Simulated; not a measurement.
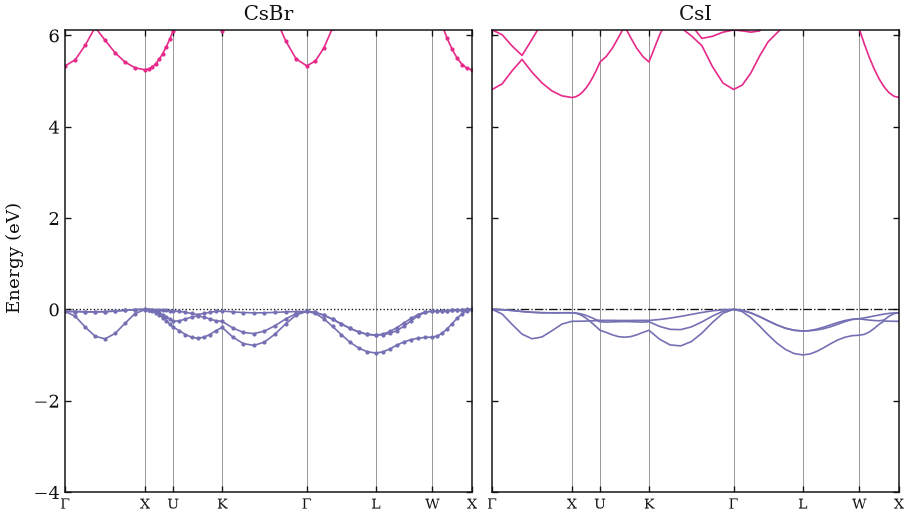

Band structures of two compounds with space group Fm-3m and 2 atoms in the cell that differ in one element, each in its own cell. Zero is the valence-band top, or the Fermi level for a metal. Computed with an electronic-structure code: DFT with r2SCAN, PAW plane waves, no spin polarisation.

What does putting I in place of Br do to the gap?

Answer. Gaps along the path: CsBr 5.25 eV (direct), at 41.4 Å³ per atom; CsI 4.64 eV (indirect), at 51.2 Å³ per atom. Going from Br to the heavier I narrows the gap by 0.61 eV.

CsBr and CsI: the structure was built from a prototype or by substitution, so it need not be a known phase. Spin-orbit coupling is left out, which matters for I.

Time and hardware: of two timed runs behind this (inputs of 2 atoms), the shorter needed 12 s of wall time and the longer 19 s, on one thread (processor not recorded). The program was a development build.
